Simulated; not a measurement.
# Geometry relaxation of MnF₂ (part 1 of 3)

MnF₂ (P4₂/mnm, 6 atoms in the cell), computed with DFT, r2SCAN, dispersion d4, plane waves, PAW, spin-polarised.

The structure is a generated one, with these elements put on the sites of a known structure type; it need not be a known phase. Figures and captions count atoms from 1; the log counts them from 0 in places.

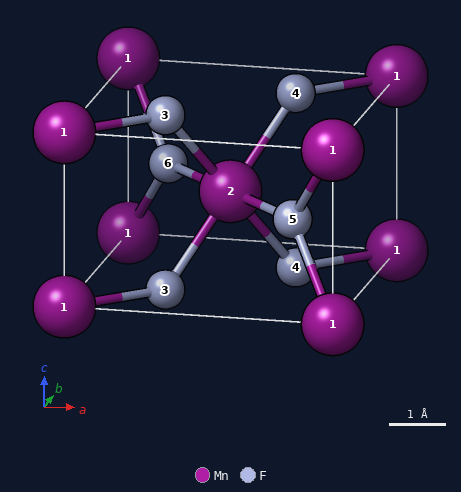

Figure 1. The input geometry (ball-and-stick view of the cell of the calculation, seen slightly off an axis; atoms are numbered from 1 in the order of the input).

## Results in brief

- outcome: converged
- space group (tolerance 0.01 Å): P4₂/mnm (136)
- electrons treated: 58
- free energy: −11053.1456 eV
- Fermi energy: 7.869 eV
- gap on the k-point mesh: 3.00 eV
- net moment of the cell: 0.00 μB
- integrated absolute moment: 9.69 μB
- pressure: 0.02 GPa
- final volume: 77.48 Å³
- largest force (length of the vector) at the end: under 0.001 eV/Å
- final cell: a = 4.853 Å, b = 4.853 Å, c = 3.290 Å, α = 90.00°, β = 90.00°, γ = 90.00°
- hardware: 1 thread of an x86-64 CPU, shared host
- wall time: 83 s
- peak memory: 0.73 GiB

## Remarks

Settings noted for this run: hamiltonian.dispersion set to d4. Semilocal DFT without U tends to delocalise the d electrons of such compounds and to underestimate the gap.

## Input
```yaml
crystal:
  lattice:
    - [5.00036403, 0.0, 0.0]
    - [0.0, 5.00036403, 0.0]
    - [0.0, 0.0, 3.28699768]
  atoms:
    - { symbol: Mn, position: [0.0, 0.0, 0.0], spin: 4.3 }
    - { symbol: Mn, position: [0.5, 0.5, 0.5], spin: -4.3 }
    - { symbol: F, position: [0.304, 0.304, 0.0] }
    - { symbol: F, position: [0.696, 0.696, 0.0] }
    - { symbol: F, position: [0.804, 0.196, 0.5] }
    - { symbol: F, position: [0.196, 0.804, 0.5] }
kpoints:
  mp_grid: { grid: [4, 4, 6], shift: [0, 0, 0] }
magnetization:
  spin_polarized: true
scf:
  occupations: { method: fermi_dirac, width: 0.0317 }
hamiltonian:
  pseudopotentials: { kind: paw }
  xc: r2scan
  dispersion: d4
basis:
  ecutwfc: 500
output:
  forces: true
  stress: true
  eigenvalues: true
  write_density: true
  write_potential: true
  elf: true
  volumetric_format: npy
relax:
  max_steps: 40
  cell: {}
```

Launched with:
```bash
dft run input.yaml --threads 1 --pin off --max-ram 2560MiB --backend cpu --events-out ev --progress --plain --runs-dir out
```

## What the program printed
```
Engine: dft, x86_64-unknown-linux-gnu
Pseudopotentials: kind: paw
Pseudopotential: Mn, paw, valence charge 15, recommended cutoff 500 eV (meta_gga), Mn.paw
Pseudopotential: F, paw, valence charge 7, recommended cutoff 500 eV (meta_gga), F.paw
Functional definition: r2SCAN
  parameter k0 = 0.174
  parameter k1 = 0.065
  parameter a1 = 4.9479
  exchange = r2scan_x(k0 = k0, k1 = k1, a1 = a1)
  correlation = r2scan_c
Crystal: 6 atoms, lattice volume = 82.187 Å³
Basis set: ecut = 500 eV, 2063 PW (Γ), exchange–correlation on 160×160×96 points (64 copies of the dense FFT grid, shifted against one another)
Bands: 40, of which v1, the nominal top of the filled ones, is band 29 counted from 1 (28 counted from 0)
Symmetry: 8 space group operations
Space group: Cmmm (ITA 65), of the structure as read, at distance tolerance 4.3e-5 Å
Magnetic group: BNS 136.498 (UNI 1158), of the structure as read, at distance tolerance 4.3e-5 Å
k-points: 28 of 96
Non-local potential: Mn, projectors of the file, l = 0: 3, l = 1: 2, l = 2: 3, l = 3: 1
Non-local potential: F, projectors of the file, l = 0: 2, l = 1: 2, l = 2: 1
PAW form: soft (Blöchl's): semilocal exchange-correlation on the pseudo side does not see the compensation charge
PAW frozen core: Mn, regenerated for the run's functional (the file was generated under x = pbe(κ = 0.804, μ = 0.2195149727645171), c = pbe(β = 0.06672455060314922))
PAW frozen core: F, regenerated for the run's functional (the file was generated under x = pbe(κ = 0.804, μ = 0.2195149727645171), c = pbe(β = 0.06672455060314922))
PAW one-centre angular grid: Mn, 590 points (default); XC on 160 Gauss nodes
PAW one-centre angular grid: F, 302 points (default); XC on 160 Gauss nodes
Initial density: superposition of atomic densities (chi_scale 0.1, normalization cell, long waves kept (reshape's long-wave potential 0.02 eV rms))
Starting moments: Σ|m| = 8.6 μB on 2 of 6 sites
Starting magnetic order: altermagnet, d-wave, planar spin-momentum locking; spin-degenerate planes through Γ normal to [0 1 0], [1 0 0] of the run's lattice
Initial wavefunctions: pseudopotential atomic-orbital guess
Functional: x = r2scan, c = r2scan; τ floored in thin density (d = 2e-4 eV/Å³)
SCF iter   1: F=—  HF=-11063.886121 eV  |F-HF|=—  |Δ(HF+E_count)|=         —  Δρ=1.51e-1 (↑1.51e-1 ↓1.51e-1)  dr2=6.14e1  dr2_τ=1.40e-1  dr2_m=1.24e0  M=0.000 μB ∫|m|=8.720 μB  β_m=0.30  ethr=3.10e-3  ⟨swp⟩=5.7  Hψ=8439  notcnv=0  defer=2
Mixer restart at iter 1: flushing history
preconditioner: auto → Resta (q_TF=auto, 2.574 Å⁻¹)  ε∞=5.3  [insulator: Δε(μ)=0.783 eV  Ē_g=12.833 eV  σ=0.032 eV  W_gap=1.00  n_scr=22 (ndim 8)  ℏωp=26.5 eV  f_vac=0.081  D(μ)=0.00/eV (n_scr^D=0)  ε∞_Penn≈5.3]
spin=Collinear: Resta preconditioning applied to the charge; magnetization (m = ρ↑ − ρ↓) channel mixes plain (no charge-response kernel on spin).
SCF iter   2: F=—  HF=-11054.403516 eV  |F-HF|=—  |Δ(HF+E_count)|=    9.48e0  Δρ=6.02e-2 (↑6.02e-2 ↓6.02e-2)  dr2=7.06e0  dr2_τ=1.69e-1  dr2_m=1.31e0  M=0.000 μB ∫|m|=9.498 μB  β_m=0.30  ethr=3.10e-3  ⟨swp⟩=3.8  Hψ=5278  notcnv=0  defer=178  κ⁻¹=1.0e0(r=1)
SCF iter   3: F=—  HF=-11053.142223 eV  |F-HF|=—  |Δ(HF+E_count)|=    1.26e0  Δρ=3.07e-2 (↑3.07e-2 ↓3.07e-2)  dr2=1.68e0  dr2_τ=2.45e-2  dr2_m=4.11e-1  M=0.000 μB ∫|m|=9.620 μB  β_m=0.30  ethr=3.10e-3  ⟨swp⟩=3.0  Hψ=4797  notcnv=0  defer=274  κ⁻¹=2.2e-2(r=2)
SCF iter   4: F=—  HF=-11052.969171 eV  |F-HF|=—  |Δ(HF+E_count)|=   1.73e-1  Δρ=1.19e-2 (↑1.19e-2 ↓1.19e-2)  dr2=2.80e-1  dr2_τ=5.21e-3  dr2_m=1.56e-2  M=0.000 μB ∫|m|=9.688 μB  β_m=0.30  ethr=2.90e-3  ⟨swp⟩=3.0  Hψ=3454  notcnv=0  defer=260  κ⁻¹=4.0e-3(r=3)
SCF iter   5: F=—  HF=-11053.022587 eV  |F-HF|=—  |Δ(HF+E_count)|=         —  Δρ=6.44e-3 (↑6.44e-3 ↓6.44e-3)  dr2=7.87e-2  dr2_τ=1.53e-3  dr2_m=2.07e-3  M=0.000 μB ∫|m|=9.715 μB  β_m=0.30  ethr=4.83e-4  ⟨swp⟩=3.5  Hψ=4756  notcnv=0  defer=254
Mixer restart at iter 5: flushing history
SCF iter   6: F=—  HF=-11053.040326 eV  |F-HF|=—  |Δ(HF+E_count)|=   1.77e-2  Δρ=4.74e-3 (↑4.74e-3 ↓4.74e-3)  dr2=4.87e-2  dr2_τ=9.41e-4  dr2_m=9.98e-4  M=0.000 μB ∫|m|=9.718 μB  β_m=0.30  ethr=1.36e-4  ⟨swp⟩=2.0  Hψ=2602  notcnv=0  defer=254  κ⁻¹=1.0e0(r=1)
SCF iter   7: F=—  HF=-11053.063951 eV  |F-HF|=—  |Δ(HF+E_count)|=   2.36e-2  Δρ=1.03e-3 (↑1.03e-3 ↓1.03e-3)  dr2=3.12e-3  dr2_τ=6.18e-5  dr2_m=1.82e-4  M=0.000 μB ∫|m|=9.729 μB  β_m=0.30  ethr=8.40e-5  ⟨swp⟩=2.5  Hψ=4292  notcnv=0  defer=254  κ⁻¹=3.6e-3(r=2)
SCF iter   8: F=—  HF=-11053.063345 eV  |F-HF|=—  |Δ(HF+E_count)|=   6.06e-4  Δρ=6.65e-4 (↑6.65e-4 ↓6.65e-4)  dr2=7.66e-4  dr2_τ=2.21e-5  dr2_m=3.88e-5  M=0.000 μB ∫|m|=9.729 μB  β_m=0.30  ethr=5.38e-6  ⟨swp⟩=2.0  Hψ=3912  notcnv=0  defer=254  κ⁻¹=1.6e-3(r=3)
SCF iter   9: F=—  HF=-11053.064191 eV  |F-HF|=—  |Δ(HF+E_count)|=   8.47e-4  Δρ=3.39e-4 (↑3.39e-4 ↓3.39e-4)  dr2=1.74e-4  dr2_τ=5.93e-6  dr2_m=8.59e-6  M=0.000 μB ∫|m|=9.728 μB  β_m=0.30  ethr=1.32e-6  ⟨swp⟩=2.7  Hψ=3988  notcnv=0  defer=254  κ⁻¹=9.4e-4(r=4)
SCF iter  10: F=—  HF=-11053.064650 eV  |F-HF|=—  |Δ(HF+E_count)|=   4.59e-4  Δρ=1.26e-4 (↑1.26e-4 ↓1.26e-4)  dr2=3.46e-5  dr2_τ=9.27e-7  dr2_m=3.25e-6  M=0.000 μB ∫|m|=9.726 μB  β_m=0.30  ethr=3.01e-7  ⟨swp⟩=2.0  Hψ=4168  notcnv=0  defer=254  κ⁻¹=5.2e-5(r=5)
SCF iter  11: F=—  HF=-11053.064616 eV  |F-HF|=—  |Δ(HF+E_count)|=   3.38e-5  Δρ=7.55e-5 (↑7.55e-5 ↓7.55e-5)  dr2=1.01e-5  dr2_τ=3.77e-7  dr2_m=1.06e-6  M=0.000 μB ∫|m|=9.726 μB  β_m=0.30  ethr=5.96e-8  ⟨swp⟩=2.0  Hψ=3584  notcnv=0  defer=254  κ⁻¹=9.2e-6(r=6)
SCF iter  12: F=—  HF=-11053.064613 eV  |F-HF|=—  |Δ(HF+E_count)|=   3.20e-6  Δρ=2.65e-5 (↑2.65e-5 ↓2.65e-5)  dr2=1.09e-6  dr2_τ=4.55e-8  dr2_m=1.41e-7  M=0.000 μB ∫|m|=9.726 μB  β_m=0.30  ethr=1.74e-8  ⟨swp⟩=2.0  Hψ=3864  notcnv=0  defer=254  κ⁻¹=5.5e-6(r=7)
SCF iter  13: F=—  HF=-11053.064615 eV  |F-HF|=—  |Δ(HF+E_count)|=   2.33e-6  Δρ=1.73e-5 (↑1.73e-5 ↓1.73e-5)  dr2=4.81e-7  dr2_τ=1.16e-8  dr2_m=4.08e-8  M=0.000 μB ∫|m|=9.726 μB  β_m=0.30  ethr=1.88e-9  ⟨swp⟩=2.0  Hψ=3864  notcnv=0  defer=254  κ⁻¹=7.9e-7(r=8)
SCF iter  14: F=—  HF=-11053.064615 eV  |F-HF|=—  |Δ(HF+E_count)|=   8.46e-7  Δρ=8.80e-6 (↑8.80e-6 ↓8.80e-6)  dr2=1.32e-7  dr2_τ=4.04e-9  dr2_m=7.15e-9  M=0.000 μB ∫|m|=9.726 μB  β_m=0.30  ethr=8.30e-10  ⟨swp⟩=2.0  Hψ=3562  notcnv=0  defer=254  κ⁻¹=2.9e-7(r=8)
SCF iter  15: F=—  HF=-11053.064614 eV  |F-HF|=—  |Δ(HF+E_count)|=   2.19e-7  Δρ=4.19e-6 (↑4.19e-6 ↓4.19e-6)  dr2=8.37e-9  dr2_τ=3.59e-10  dr2_m=1.03e-8  M=0.000 μB ∫|m|=9.726 μB  β_m=0.30  ethr=2.27e-10  ⟨swp⟩=2.0  Hψ=3808  notcnv=0  defer=254  κ⁻¹=3.9e-7(r=8)
SCF iter  16: F=-11053.064614 eV  HF=-11053.064614 eV  |F-HF|=2.66e-9  |Δ(HF+E_count)|=   2.73e-8  Δρ=9.05e-7 (↑9.05e-7 ↓9.05e-7)  dr2=9.70e-10  dr2_τ=2.66e-11  dr2_m=2.48e-10  M=0.000 μB ∫|m|=9.726 μB  ethr=1.44e-11  ⟨swp⟩=11.0  Hψ=14253  notcnv=0
SCF 1 converged in 16 iterations: F = -11053.064614 eV  dr2 = 9.70e-10
  greatest PAW one-centre occupation: 1.007 electrons in one spin orbital (limit 2), on the Mn atom at site 1 (counted from 0), in its partial waves of l = 1
relax step   1: F+E_penalty+E_count = -11053.06461433 eV  Δ(F+E_penalty+E_count) = +0.000e0 eV  max|allowed force component| = 1.893e-2 eV/Å  Δτ_max = 0.0000 Å  P = -4.845 GPa  Ω = 82.187 Å³  (16 SCF iters, dr2 threshold 1.00e-7 eV, accepted)
Crystal: 6 atoms, lattice volume = 79.358 Å³
Basis set: ecut = 500 eV, 1955 PW (Γ), exchange–correlation on 160×160×96 points (64 copies of the dense FFT grid, shifted against one another)
Initial density: handed on by an earlier stage of this run
Starting moments: Σ|m| = 8.6 μB on 2 of 6 sites; this step starts from the density that it was given
Initial wavefunctions: those handed on with the density
iter 1 solved again at ethr=4.95e-5 eV; its pass at ethr=3.10e-3 eV (dr2=2.87e-2 eV) is discarded
SCF iter   1: F=—  HF=-11053.099727 eV  |F-HF|=—  |Δ(HF+E_count)|=         —  Δρ=3.25e-3 (↑3.25e-3 ↓3.25e-3)  dr2=3.23e-2  dr2_τ=1.81e-2  dr2_m=1.51e-3  M=0.000 μB ∫|m|=9.705 μB  β_m=0.30  ethr=4.95e-5  ⟨swp⟩=2.8  Hψ=12295  notcnv=0
preconditioner: auto → Resta (q_TF=auto, 2.589 Å⁻¹)  ε∞=4.1  [insulator: Δε(μ)=3.052 eV  Ē_g=15.385 eV  σ=0.032 eV  W_gap=1.00  n_scr=22 (ndim 8)  ℏωp=27.0 eV  f_vac=0.166  D(μ)=0.00/eV (n_scr^D=0)  ε∞_Penn≈4.1]
spin=Collinear: Resta preconditioning applied to the charge; magnetization (m = ρ↑ − ρ↓) channel mixes plain (no charge-response kernel on spin).
SCF iter   2: F=—  HF=-11053.130844 eV  |F-HF|=—  |Δ(HF+E_count)|=   3.11e-2  Δρ=1.70e-3 (↑1.70e-3 ↓1.70e-3)  dr2=1.08e-2  dr2_τ=1.46e-4  dr2_m=4.21e-4  M=0.000 μB ∫|m|=9.708 μB  β_m=0.30  ethr=4.95e-5  ⟨swp⟩=3.1  Hψ=4272  notcnv=0  κ⁻¹=1.0e0(r=1)
SCF iter   3: F=—  HF=-11053.132785 eV  |F-HF|=—  |Δ(HF+E_count)|=   1.94e-3  Δρ=1.03e-3 (↑1.03e-3 ↓1.03e-3)  dr2=4.14e-3  dr2_τ=3.55e-5  dr2_m=1.00e-4  M=0.000 μB ∫|m|=9.706 μB  β_m=0.30  ethr=1.87e-5  ⟨swp⟩=2.1  Hψ=3140  notcnv=0  κ⁻¹=6.1e-2(r=2)
SCF iter   4: F=—  HF=-11053.133908 eV  |F-HF|=—  |Δ(HF+E_count)|=   1.12e-3  Δρ=7.67e-4 (↑7.67e-4 ↓7.67e-4)  dr2=9.08e-4  dr2_τ=1.42e-5  dr2_m=1.60e-4  M=0.000 μB ∫|m|=9.705 μB  β_m=0.30  ethr=7.14e-6  ⟨swp⟩=2.0  Hψ=3254  notcnv=0  defer=69  κ⁻¹=3.9e-3(r=3)
SCF iter   5: F=—  HF=-11053.133748 eV  |F-HF|=—  |Δ(HF+E_count)|=   1.61e-4  Δρ=2.23e-4 (↑2.23e-4 ↓2.23e-4)  dr2=8.38e-5  dr2_τ=2.96e-6  dr2_m=1.58e-5  M=0.000 μB ∫|m|=9.705 μB  β_m=0.30  ethr=1.57e-6  ⟨swp⟩=3.0  Hψ=4328  notcnv=0  defer=124  κ⁻¹=9.8e-4(r=4)
SCF iter   6: F=—  HF=-11053.133772 eV  |F-HF|=—  |Δ(HF+E_count)|=   2.37e-5  Δρ=1.31e-4 (↑1.31e-4 ↓1.31e-4)  dr2=2.61e-5  dr2_τ=1.60e-6  dr2_m=2.21e-6  M=0.000 μB ∫|m|=9.705 μB  β_m=0.30  ethr=1.44e-7  ⟨swp⟩=2.0  Hψ=2520  notcnv=0  defer=151  κ⁻¹=2.8e-4(r=5)
SCF iter   7: F=—  HF=-11053.133818 eV  |F-HF|=—  |Δ(HF+E_count)|=   4.68e-5  Δρ=5.57e-5 (↑5.57e-5 ↓5.57e-5)  dr2=5.74e-6  dr2_τ=1.16e-7  dr2_m=1.00e-6  M=0.000 μB ∫|m|=9.705 μB  β_m=0.30  ethr=4.51e-8  ⟨swp⟩=2.2  Hψ=3876  notcnv=0  defer=143  κ⁻¹=1.5e-5(r=6)
SCF iter   8: F=—  HF=-11053.133823 eV  |F-HF|=—  |Δ(HF+E_count)|=   4.91e-6  Δρ=2.64e-5 (↑2.64e-5 ↓2.64e-5)  dr2=6.41e-7  dr2_τ=3.23e-8  dr2_m=3.16e-7  M=0.000 μB ∫|m|=9.705 μB  β_m=0.30  ethr=9.90e-9  ⟨swp⟩=2.0  Hψ=3160  notcnv=0  defer=146  κ⁻¹=3.0e-6(r=7)
SCF iter   9: F=—  HF=-11053.133824 eV  |F-HF|=—  |Δ(HF+E_count)|=   5.93e-7  Δρ=1.25e-5 (↑1.25e-5 ↓1.25e-5)  dr2=1.70e-7  dr2_τ=1.29e-8  dr2_m=4.10e-8  M=0.000 μB ∫|m|=9.705 μB  β_m=0.30  ethr=1.03e-9  ⟨swp⟩=9.3  Hψ=14763  notcnv=0  κ⁻¹=2.2e-6(r=8)
SCF iter  10: F=-11053.133824 eV  HF=-11053.133824 eV  |F-HF|=1.66e-8  |Δ(HF+E_count)|=   6.61e-8  Δρ=4.61e-6 (↑4.61e-6 ↓4.61e-6)  dr2=3.52e-8  dr2_τ=2.01e-9  dr2_m=1.88e-9  M=0.000 μB ∫|m|=9.705 μB  ethr=2.94e-10  ⟨swp⟩=8.1  Hψ=13574  notcnv=0
SCF 2 converged in 10 iterations: F = -11053.133824 eV  dr2 = 3.52e-8
  greatest PAW one-centre occupation: 1.007 electrons in one spin orbital (limit 2), on the Mn atom at site 0 (counted from 0), in its partial waves of l = 1
relax step   2: F+E_penalty+E_count = -11053.13382398 eV  Δ(F+E_penalty+E_count) = -6.921e-2 eV  max|allowed force component| = 4.091e-2 eV/Å  Δτ_max = 0.0071 Å  P = -2.001 GPa  Ω = 79.358 Å³  energy of the carried Pulay correction = +3.070e-3 eV  (10 SCF iters, dr2 threshold 6.00e-7 eV, accepted)
Crystal: 6 atoms, lattice volume = 77.287 Å³
Basis set: ecut = 500 eV, 1947 PW (Γ), exchange–correlation on 160×160×96 points (64 copies of the dense FFT grid, shifted against one another)
iter 1 solved again at ethr=2.71e-5 eV; its pass at ethr=3.10e-3 eV (dr2=1.57e-2 eV) is discarded
```
